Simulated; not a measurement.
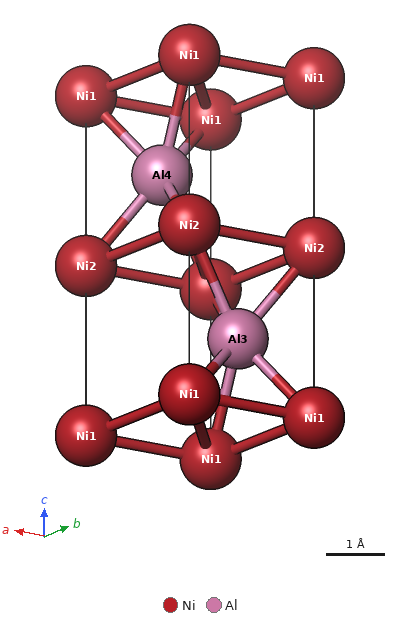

*The structure (ball-and-stick view of the cell of the calculation, seen at an oblique angle; atoms are numbered from 1 in the order of the input).*

Near neighbours in the crystal (not all of them lie inside the picture): Ni has 6 Al at 2.15 Å and 6 Ni at 2.31 Å; Al has 6 Al at 2.31 Å and 6 Ni at 2.15 Å.

## Run report: AlNi, band-structure calculation

System: AlNi (P6₃/mmc, 4 atoms in the cell).
Method: DFT, PBE, PAW with the program's default frozen-core files, scalar-relativistic, no spin polarisation.

It belongs to a series of runs on one base structure; here: volume scaled by 0.55, PAW files. Figures and captions count atoms from 1; the log counts them from 0 in places.

Input
```yaml
crystal:
  lattice:
    - [2.3123166373, 0.0, 0.0]
    - [-1.1561583187, 2.0025249495, 0.0]
    - [0.0, 0.0, 6.758330696]
  atoms:
    - { symbol: Ni, position: [0.0, 0.0, 0.0] }
    - { symbol: Ni, position: [0.0, 0.0, 0.5] }
    - { symbol: Al, position: [0.3333333333, 0.6666666667, 0.25] }
    - { symbol: Al, position: [0.6666666667, 0.3333333333, 0.75] }
kpoints:
  mp_grid: { grid: [11, 11, 7] }
  band_path:
    path:
      - [0.0, 0.0, 0.0]
      - [0.5, 0.0, 0.0]
      - [0.3333333333, 0.3333333333, 0.0]
      - [0.0, 0.0, 0.0]
      - [0.0, 0.0, 0.5]
      - [0.5, 0.0, 0.5]
      - [0.3333333333, 0.3333333333, 0.5]
      - [0.0, 0.0, 0.5]
      - [0.5, 0.0, 0.5]
    npoints: 8
scf:
  occupations: { method: fermi_dirac, width: 0.1 }
hamiltonian:
  xc: pbe
  pseudopotentials: { kind: paw }
output:
  forces: true
  stress: true
  eigenvalues: true
  populations: true
  dos: { projected: true, de: 0.2, e_range: [-14, 8] }
  write_density: true
  write_potential: true
  elf: true
  volumetric_format: npy
```

Hardware: 1 thread of AMD EPYC (Zen 3), 64 GiB of memory available, shared host.

Launched with:
```bash
dft run input.yaml --threads 1 --pin off --max-ram 3072MiB --backend cpu --events-out ev --progress --plain --runs-dir out
```

The program's output
```
Engine: dft, x86_64-unknown-linux-gnu
Pseudopotentials: kind: paw
Pseudopotential: Ni, paw, valence charge 18, recommended cutoff 420 eV (normal), Ni.paw
Pseudopotential: Al, paw, valence charge 3, recommended cutoff 420 eV (normal), Al.paw
Functional definition: PBE
  parameter kappa = 0.804
  parameter beta = 0.06672455060314922
  exchange = pbe_x(kappa = kappa, mu = beta*pi^2/3)
  correlation = pbe_c(beta = beta)
Crystal: 4 atoms, lattice volume = 31.294 Å³
Basis set: ecut = 420 eV, 599 PW (Γ), exchange–correlation on 32×32×96 points (8 copies of the dense FFT grid, shifted against one another)
Bands: 26, of which v1, the nominal top of the filled ones, is band 21 counted from 1 (20 counted from 0)
Symmetry: 24 space group operations
Space group: P63/mmc (ITA 194), of the structure as read, at distance tolerance 3.2e-5 Å
k-points: 64 of 847
Non-local potential: Ni, projectors of the file, l = 0: 3, l = 1: 2, l = 2: 3, l = 3: 1
Non-local potential: Al, projectors of the file, l = 0: 2, l = 1: 2, l = 2: 1
PAW form: soft (Blöchl's): semilocal exchange-correlation on the pseudo side does not see the compensation charge
PAW one-centre angular grid: Ni, 590 points (default); XC on 64 Gauss nodes
PAW one-centre angular grid: Al, 110 points (default); XC on 64 Gauss nodes
Initial density: superposition of atomic densities (neutral atoms: chi_scale 0, normalization atom), corrected by the library's trained network
Initial wavefunctions: pseudopotential atomic-orbital guess
Functional: x = pbe(κ = 0.804, μ = 0.2195149727645171), c = pbe(β = 0.06672455060314922)
SCF iter   1: F=—  HF=-12748.871207 eV  |F-HF|=—  |Δ(HF+E_count)|=         —  Δρ=3.64e-2  dr2=3.69e-1  ethr=1.77e-3  ⟨swp⟩=7.3  Hψ=8423  notcnv=0
preconditioner: auto → none  [metal: Δε(μ)=0.055 eV  Ē_g=10.210 eV  σ=0.100 eV  W_gap=0.14  n_scr=6 (ndim 8)  ℏωp=33.8 eV  f_vac=0.000  D(μ)=1.07/eV (n_scr^D=4)  sad-step TF]
SCF iter   2: F=—  HF=-12748.834306 eV  |F-HF|=—  |Δ(HF+E_count)|=   3.69e-2  Δρ=2.12e-2  dr2=1.59e-1  ethr=8.78e-4  ⟨swp⟩=2.0  Hψ=2450  notcnv=0  defer=3
SCF iter   3: F=—  HF=-12748.803456 eV  |F-HF|=—  |Δ(HF+E_count)|=   3.09e-2  Δρ=6.68e-3  dr2=7.19e-3  ethr=3.79e-4  ⟨swp⟩=2.3  Hψ=2683  notcnv=0  defer=3
SCF iter   4: F=—  HF=-12748.801640 eV  |F-HF|=—  |Δ(HF+E_count)|=   1.82e-3  Δρ=1.24e-3  dr2=1.54e-4  ethr=1.71e-5  ⟨swp⟩=2.2  Hψ=2910  notcnv=0  defer=2
SCF iter   5: F=—  HF=-12748.801644 eV  |F-HF|=—  |Δ(HF+E_count)|=   4.48e-6  Δρ=2.89e-4  dr2=1.10e-5  ethr=3.67e-7  ⟨swp⟩=2.1  Hψ=2874  notcnv=0  defer=2
SCF iter   6: F=—  HF=-12748.801483 eV  |F-HF|=—  |Δ(HF+E_count)|=   1.62e-4  Δρ=2.87e-5  dr2=1.10e-7  ethr=2.63e-8  ⟨swp⟩=2.1  Hψ=2587  notcnv=0  defer=2
SCF iter   7: F=-12748.801483 eV  HF=-12748.801483 eV  |F-HF|=3.17e-9  |Δ(HF+E_count)|=   1.60e-8  Δρ=4.65e-6  dr2=4.07e-9  ethr=2.38e-10  ⟨swp⟩=10.7  Hψ=12941  notcnv=0
SCF 1 converged in 7 iterations: F = -12748.801483 eV  dr2 = 4.07e-9
  greatest PAW one-centre occupation: 1.001 electrons in one spin orbital (limit 2), on the Ni atom at site 1 (counted from 0), in its partial waves of l = 1
NSCF: frozen V_eff on 65 k-points
SCF converged after 7 iterations
Free energy (F): -12748.801483 eV
Harris-Foulkes:  -12748.801483 eV  (|F-HF|=3.17e-9)
Internal energy: -12748.760856 eV  (E = F + TS)
E sigma→0 (E₀):  -12748.781169 eV
Entropy (-TS):   -0.040627 eV (-10.157 meV/atom)
Fermi energy:    22.808045 eV
--- Per-component energies (eV) ---
  E_band       = -358.102021
  E_kinetic    = 663.900034
  E_local      = -8159.922117  (includes V_loc(G=0)·N_el)
  E_nonlocal   = 1300.812339
  E_hartree    = 3601.100395
  E_xc         = -269.152015
  E_vxc        = -302.911226  (∫ρ·V_xc dr)
  E_paw        = -4199.187909  (= ΣΔE_a)
  E_vpaw       = -1062.175558  (= ΣTr[D̂ρ^β])
  E_aug_tail   = 0.000810  (compensation charges beyond the density's cutoff)
  E_ewald      = -5686.312393
  E_smearing   = -0.040627  (= −TS)
  E_closure    = 0.000000  (closes the sum)
  Σ components = -12748.801483   (vs F -12748.801483, Δ=0.00e0)
--- Forces (eV/Å), atoms counted from 1 ---
  atom   1  Ni     0.00000000    -0.00000000     0.00000000
  atom   2  Ni     0.00000000    -0.00000000     0.00000000
  atom   3  Al     0.00000000    -0.00000000     0.00000000
  atom   4  Al    -0.00000000     0.00000000     0.00000000
  max |Σ_I F_I| component: 2.31e-18 eV/Å
--- Stress (GPa, compression-positive) ---
      191.760358      -0.000000       0.000000
        0.000000     191.760358       0.000000
        0.000000       0.000000     191.953523
  P = ⅓ Tr σ = 191.8247 GPa (1918.247 kbar)
--- Band table (eV; the first three rows and the last of 64) ---
  k-point 0: bands = ["-81.5516", "-81.5514", "-42.2929", "-42.2854", "-41.6462", "-41.6462", "-41.6460", "-41.6460", "8.1265", "10.6853", "12.3728", "16.1812", "18.3468", "19.4933", "19.4933", "19.5032", "19.5032", "19.8895", "20.4758", "20.4758", "20.5946", "20.5946", "26.6459", "33.2930", "38.9818", "38.9818"]
  k-point 1: bands = ["-81.5516", "-81.5514", "-42.2925", "-42.2858", "-41.6461", "-41.6461", "-41.6460", "-41.6460", "8.1965", "10.3561", "12.7754", "16.0818", "18.3661", "19.4939", "19.4939", "19.5028", "19.5028", "19.6904", "20.4815", "20.4815", "20.5885", "20.5885", "27.0070", "32.8908", "39.0433", "39.0433"]
  k-point 2: bands = ["-81.5516", "-81.5514", "-42.2915", "-42.2869", "-41.6461", "-41.6461", "-41.6460", "-41.6460", "8.4049", "9.7691", "13.5691", "15.7616", "18.4332", "19.2554", "19.4954", "19.4954", "19.5015", "19.5015", "20.4976", "20.4976", "20.5717", "20.5717", "27.9433", "31.8760", "39.2196", "39.2196"]
  k-point 63: bands = ["-81.4857", "-81.4856", "-42.2285", "-42.2283", "-41.9497", "-41.9495", "-41.8749", "-41.8748", "16.4264", "16.6008", "16.9892", "17.2492", "17.7038", "17.9524", "18.1877", "18.2823", "18.2850", "18.4273", "22.4485", "23.0070", "23.2368", "23.6089", "26.1011", "26.4216", "28.7444", "29.0283"]
--- Löwdin populations: 4 sites ---
  site symbol       q [e]
     0     Ni     17.5847
     1     Ni     17.5847
     2     Al      3.2238
     3     Al      3.2238
  spilling = 0.009117 (of n_electrons = 42.000000)
```

File dos.tsv
```
# E-E_F[eV]	g_bin_mean(E)[states/eV]	N(E)
# format = dft-dos/2
# fermi_ev = 22.808045
# fermi_mp_grid = 11 11 7
# fermi_mp_shift = 0 0 0
# tetrahedron_fermi_ev = 22.835173
# g_bin_mean(E): the states in a bin one row spacing wide, centred on E, divided by that spacing. States that the method places at a single energy (under output.dos.method: tetrahedron, those of a tetrahedron whose four corners have one energy) are counted whole in the row whose bin holds that energy (on the edge of two bins, in the lower row). The sum of g_bin_mean over a run of rows, times the row spacing, is the number of states from half a spacing under the first of them to half a spacing over the last (a plain sum, not the trapezoid rule).
-14.000000	1.695470e-1	1.606428e1
-13.800000	2.050844e-1	1.610320e1
-13.600000	2.064465e-1	1.614379e1
-13.400000	2.468841e-1	1.618831e1
-13.200000	2.652156e-1	1.624028e1
-13.000000	2.884184e-1	1.629561e1
-12.800000	3.176700e-1	1.635600e1
-12.600000	3.482289e-1	1.642280e1
-12.400000	3.722576e-1	1.649472e1
-12.200000	4.140598e-1	1.657283e1
-12.000000	4.466121e-1	1.666000e1
-11.800000	4.511102e-1	1.674958e1
-11.600000	4.628564e-1	1.684118e1
-11.400000	4.678479e-1	1.693434e1
-11.200000	4.747536e-1	1.702842e1
-11.000000	4.840065e-1	1.712436e1
-10.800000	4.919507e-1	1.722194e1
-10.600000	4.985034e-1	1.732106e1
-10.400000	5.084020e-1	1.742148e1
-10.200000	5.372153e-1	1.752540e1
-10.000000	5.792650e-1	1.763719e1
-9.800000	6.094787e-1	1.775636e1
-9.600000	6.389770e-1	1.788097e1
-9.400000	6.742071e-1	1.801220e1
-9.200000	7.122405e-1	1.815084e1
-9.000000	7.528718e-1	1.829709e1
-8.800000	8.083955e-1	1.845285e1
-8.600000	8.756986e-1	1.862104e1
-8.400000	9.867423e-1	1.880448e1
-8.200000	1.100266e0	1.901673e1
-8.000000	1.098156e0	1.923838e1
-7.800000	1.159643e0	1.945876e1
-7.600000	1.210041e0	1.970354e1
-7.400000	1.130083e0	1.994208e1
-7.200000	1.231679e0	2.016176e1
-7.000000	9.132865e-1	2.038483e1
-6.800000	1.074351e0	2.057379e1
-6.600000	1.721258e0	2.084575e1
-6.400000	2.376673e0	2.126440e1
-6.200000	2.292049e0	2.173951e1
-6.000000	2.605303e0	2.222164e1
-5.800000	3.035450e0	2.278524e1
-5.600000	3.288272e0	2.341410e1
-5.400000	3.263262e0	2.409636e1
-5.200000	3.800856e0	2.471901e1
-5.000000	3.850010e0	2.554954e1
-4.800000	3.962293e0	2.635047e1
-4.600000	4.253801e0	2.711600e1
-4.400000	6.136936e0	2.814537e1
-4.200000	5.860241e0	2.945732e1
-4.000000	4.836880e0	3.045998e1
-3.800000	4.194126e0	3.139558e1
-3.600000	3.557787e0	3.214859e1
-3.400000	3.376525e0	3.286287e1
-3.200000	3.444795e0	3.346885e1
-3.000000	4.758934e0	3.429460e1
-2.800000	5.912925e0	3.537635e1
-2.600000	3.049346e0	3.643215e1
-2.400000	4.151667e0	3.697065e1
-2.200000	2.812310e0	3.775808e1
-2.000000	1.897624e0	3.819625e1
-1.800000	1.764231e0	3.855811e1
-1.600000	1.764943e0	3.890660e1
-1.400000	1.908754e0	3.927069e1
-1.200000	2.033060e0	3.966566e1
-1.000000	2.091065e0	4.009185e1
-0.800000	2.585186e0	4.051335e1
-0.600000	2.231293e0	4.104678e1
-0.400000	1.665133e0	4.144229e1
-0.200000	1.272086e0	4.171386e1
0.000000	1.187523e0	4.196686e1
0.200000	9.620228e-1	4.218690e1
0.400000	1.021454e0	4.236692e1
0.600000	1.126260e0	4.258396e1
0.800000	1.212768e0	4.282124e1
1.000000	1.180622e0	4.306980e1
1.200000	9.489207e-1	4.327994e1
1.400000	7.605557e-1	4.344983e1
1.600000	6.826744e-1	4.359251e1
1.800000	4.841087e-1	4.371119e1
2.000000	3.735327e-1	4.379436e1
2.200000	3.551145e-1	4.386577e1
2.400000	3.695780e-1	4.393768e1
2.600000	5.300247e-1	4.402242e1
2.800000	7.307878e-1	4.414985e1
3.000000	8.338680e-1	4.430592e1
3.200000	1.067398e0	4.449754e1
3.400000	1.198384e0	4.472719e1
3.600000	1.162068e0	4.496259e1
3.800000	1.174415e0	4.519541e1
4.000000	1.227618e0	4.543320e1
4.200000	1.472651e0	4.570278e1
4.400000	1.609899e0	4.601507e1
4.600000	1.443579e0	4.634095e1
4.800000	1.020168e0	4.657306e1
5.000000	8.900516e-1	4.675586e1
5.200000	8.343869e-1	4.693724e1
5.400000	9.192889e-1	4.709728e1
5.600000	1.359503e0	4.732981e1
5.800000	1.594019e0	4.762505e1
6.000000	1.632280e0	4.795711e1
6.200000	1.911240e0	4.830775e1
6.400000	1.576675e0	4.866182e1
6.600000	1.127618e0	4.892950e1
6.800000	1.034649e0	4.914352e1
7.000000	9.946702e-1	4.934550e1
7.200000	8.838436e-1	4.954332e1
7.400000	7.058051e-1	4.969317e1
7.600000	6.486972e-1	4.982756e1
7.800000	6.311027e-1	4.995497e1
8.000000	6.476497e-1	5.008272e1
```

File populations.tsv
```
# site	symbol	l	j	q
# orbitals = lowdin
# n_electrons = 42.000000
# spilling = 0.009117
0	Ni	0_3S	-	1.965060
0	Ni	0_4S	-	0.542849
0	Ni	1_3P	-	5.987762
0	Ni	2_3D	-	9.089040
1	Ni	0_3S	-	1.965060
1	Ni	0_4S	-	0.542849
1	Ni	1_3P	-	5.987762
1	Ni	2_3D	-	9.089040
2	Al	0_3S	-	0.773579
2	Al	1_3P	-	2.450245
3	Al	0_3S	-	0.773579
3	Al	1_3P	-	2.450245
```

File rho_z.tsv
```
# z_ang	rho[e/angstrom^3]
# format = dft-planar-average/11
# lattice	2.312316637	0.000000000	0.000000000
# lattice	-1.156158319	2.002524949	0.000000000
# lattice	0.000000000	0.000000000	6.758330696
# sites	4
# site	28	0.000000000	0.000000000	0.000000000
# site	28	0.000000000	0.000000000	3.379165348
# site	13	-0.000000000	1.335016633	1.689582674
# site	13	1.156158319	0.667508317	5.068748022
0.000000	5.335931e0
0.140799	4.598257e0
0.281597	3.044852e0
0.422396	1.722223e0
0.563194	9.794152e-1
0.703993	6.440551e-1
0.844791	5.048355e-1
0.985590	4.381225e-1
1.126388	3.890157e-1
1.267187	3.489124e-1
1.407986	3.190586e-1
1.548784	3.010249e-1
1.689583	2.949054e-1
1.830381	3.010249e-1
1.971180	3.190586e-1
2.111978	3.489124e-1
2.252777	3.890157e-1
2.393575	4.381225e-1
2.534374	5.048355e-1
2.675173	6.440551e-1
2.815971	9.794152e-1
2.956770	1.722223e0
3.097568	3.044852e0
3.238367	4.598257e0
3.379165	5.335931e0
3.519964	4.598257e0
3.660762	3.044852e0
3.801561	1.722223e0
3.942360	9.794152e-1
4.083158	6.440551e-1
4.223957	5.048355e-1
4.364755	4.381225e-1
4.505554	3.890157e-1
4.646352	3.489124e-1
4.787151	3.190586e-1
4.927949	3.010249e-1
5.068748	2.949054e-1
5.209547	3.010249e-1
5.350345	3.190586e-1
5.491144	3.489124e-1
5.631942	3.890157e-1
5.772741	4.381225e-1
5.913539	5.048355e-1
6.054338	6.440551e-1
6.195136	9.794152e-1
6.335935	1.722223e0
6.476734	3.044852e0
6.617532	4.598257e0
```

File v_z.tsv
```
# z_ang	v_es[eV]	v_tot[eV]
# format = dft-planar-average/11
# xc	pbe
# density_cutoff_ev	1680
# datasets	Ni=:simpson_from_first_knot:soft	Al=:simpson_from_first_knot:soft
# lattice	2.312316637	0.000000000	0.000000000
# lattice	-1.156158319	2.002524949	0.000000000
# lattice	0.000000000	0.000000000	6.758330696
# sites	4
# site	28	0.000000000	0.000000000	0.000000000
# site	28	0.000000000	0.000000000	3.379165348
# site	13	-0.000000000	1.335016633	1.689582674
# site	13	1.156158319	0.667508317	5.068748022
0.000000	-2.706965e0	-1.873624e1
0.140799	-1.708447e0	-1.755503e1
0.281597	1.118009e0	-1.425497e1
0.422396	5.242600e0	-9.447383e0
0.563194	9.751405e0	-4.190950e0
0.703993	1.334037e1	1.259925e-1
0.844791	1.477466e1	2.083883e0
0.985590	1.400984e1	1.689479e0
1.126388	1.255056e1	3.643305e-1
1.267187	1.154129e1	-9.856384e-1
1.407986	1.105843e1	-1.901087e0
1.548784	1.087464e1	-2.356795e0
1.689583	1.081889e1	-2.507450e0
1.830381	1.087464e1	-2.356795e0
1.971180	1.105843e1	-1.901087e0
2.111978	1.154129e1	-9.856384e-1
2.252777	1.255056e1	3.643305e-1
2.393575	1.400984e1	1.689479e0
2.534374	1.477466e1	2.083883e0
2.675173	1.334037e1	1.259925e-1
2.815971	9.751405e0	-4.190950e0
2.956770	5.242600e0	-9.447383e0
3.097568	1.118009e0	-1.425497e1
3.238367	-1.708447e0	-1.755503e1
3.379165	-2.706965e0	-1.873624e1
3.519964	-1.708447e0	-1.755503e1
3.660762	1.118009e0	-1.425497e1
3.801561	5.242600e0	-9.447383e0
3.942360	9.751405e0	-4.190950e0
4.083158	1.334037e1	1.259925e-1
4.223957	1.477466e1	2.083883e0
4.364755	1.400984e1	1.689479e0
4.505554	1.255056e1	3.643305e-1
4.646352	1.154129e1	-9.856384e-1
4.787151	1.105843e1	-1.901087e0
4.927949	1.087464e1	-2.356795e0
5.068748	1.081889e1	-2.507450e0
5.209547	1.087464e1	-2.356795e0
5.350345	1.105843e1	-1.901087e0
5.491144	1.154129e1	-9.856384e-1
5.631942	1.255056e1	3.643305e-1
5.772741	1.400984e1	1.689479e0
5.913539	1.477466e1	2.083883e0
6.054338	1.334037e1	1.259925e-1
6.195136	9.751405e0	-4.190950e0
6.335935	5.242600e0	-9.447383e0
6.476734	1.118009e0	-1.425497e1
6.617532	-1.708447e0	-1.755503e1
```

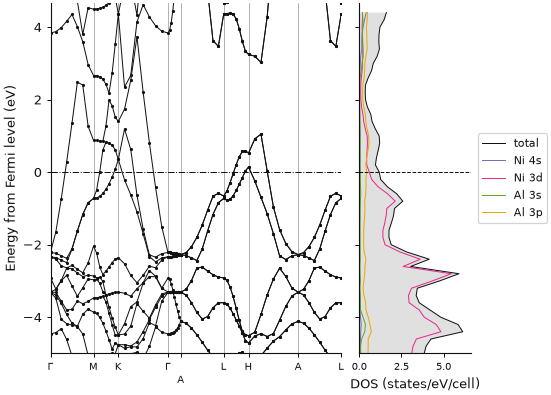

*Band structure along Γ–M–K–Γ–A–L–H–A–L and density of states (projected on Löwdin-orthogonalised atomic shells), with energies from the Fermi level.*

Bands cross the Fermi level: a metal at this level of theory.

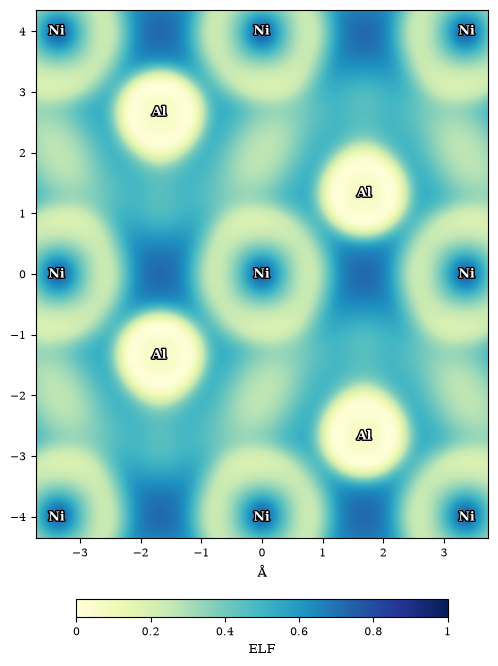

*Electron localisation function on the (110) plane of the conventional cell.*

Atoms in the plane: Ni and Al. The strong features right at Ni lie inside the PAW spheres (semicore, d or f shells) and say nothing about bonding. The fields are those of the smooth PAW valence density.

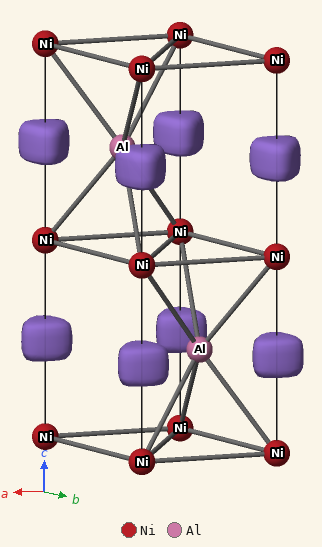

*Isosurface of the electron localisation function at 0.65 (purple), seen at an oblique angle. Core shells and regions of very low density are left out. Sticks mark near contacts. The outline is the cell set on symmetry axes.*

Values along some short contacts: Al–Ni (2.15 Å): the ELF is about 0.40 at the midpoint, as expected for nearly free electrons, as in a simple metal. Ni–Ni (2.31 Å): the ELF is about 0.25 at the midpoint (no shared electron pair).

Results in brief

```csv
quantity,value
outcome,converged
space group (tolerance 0.01 Å),P6₃/mmc (194)
electrons treated,42
free energy,−12748.8015 eV
Fermi energy,22.808 eV
pressure,191.82 GPa
electronic character,metal
largest force (length of the vector),under 0.001 eV/Å
wall time,6 s
peak memory,0.37 GiB
```

Remarks

The run has no spin polarisation, so a magnetic state may lie lower. The cell is under a pressure of 192 GPa at this level, so it is not at its volume of zero pressure.
